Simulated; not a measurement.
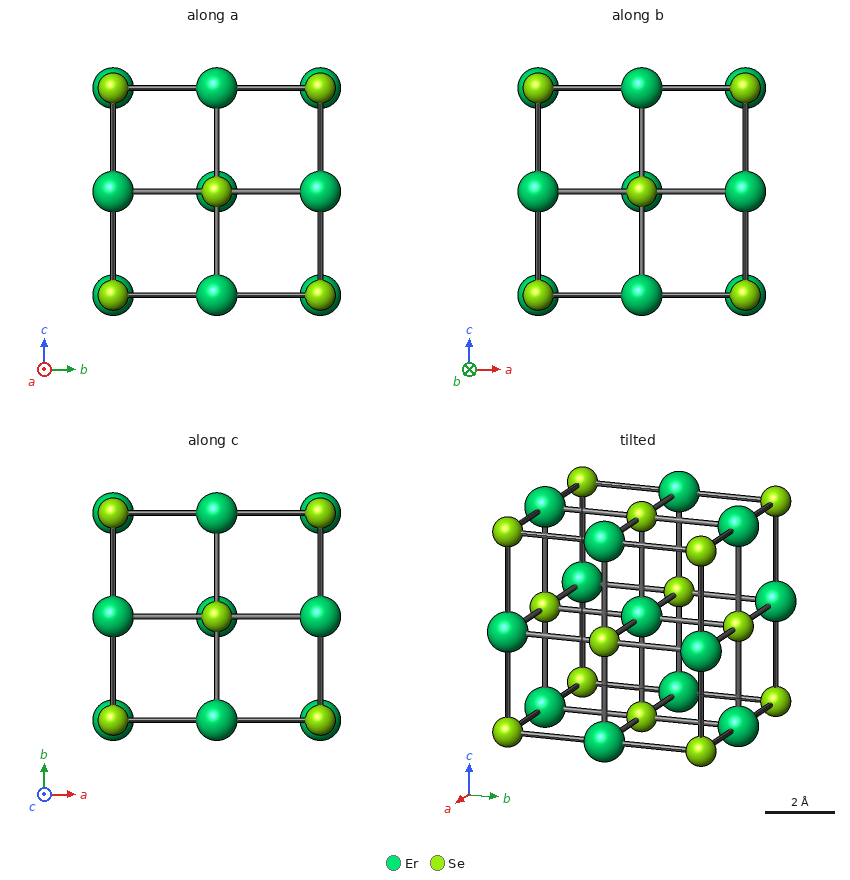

Drawn in the ball-and-stick manner and seen along the a axis, along the b axis, along the c axis and slightly off an axis. Atoms at the boundary of the conventional unit cell (the box) are drawn once for each face, edge or corner they touch.

Lattice parameters: a = 6.025 Å, b = 6.025 Å, c = 6.025 Å, α = 90.00°, β = 90.00°, γ = 90.00°. Put a along x and b in the xy plane.

**From the views, write a POSCAR file.**

```
Er Se
1.0
     6.025    0.000    0.000
     0.000    6.025    0.000
     0.000    0.000    6.025
Er Se
4 4
Direct
  0.5000 0.0000 0.0000
  0.5000 0.5000 0.5000
  0.0000 0.0000 0.5000
  0.0000 0.5000 0.0000
  0.0000 0.0000 0.0000
  0.0000 0.5000 0.5000
  0.5000 0.0000 0.5000
  0.5000 0.5000 0.0000
```

The structure was taken from a structure type filled with these elements by a generator (whether the compound takes this form wasn't checked). Earlier steps of the study, as a rule a relaxation of our own, may have changed the cell and positions, so they can lie some per cent off the listed ones. It was the input of a calculation with the program.

Time and hardware: the run behind this (2 atoms in its input, 2 SCF iterations) needed 22 s of wall time on 2 threads of Arm Neoverse V2, with a peak memory of 0.67 GiB. Command: `dft run input.yaml --threads 2 --pin off --max-ram 2662MiB --backend cpu --events-out ev --progress --plain --runs-dir out`. The host was shared, and the program was a development build.
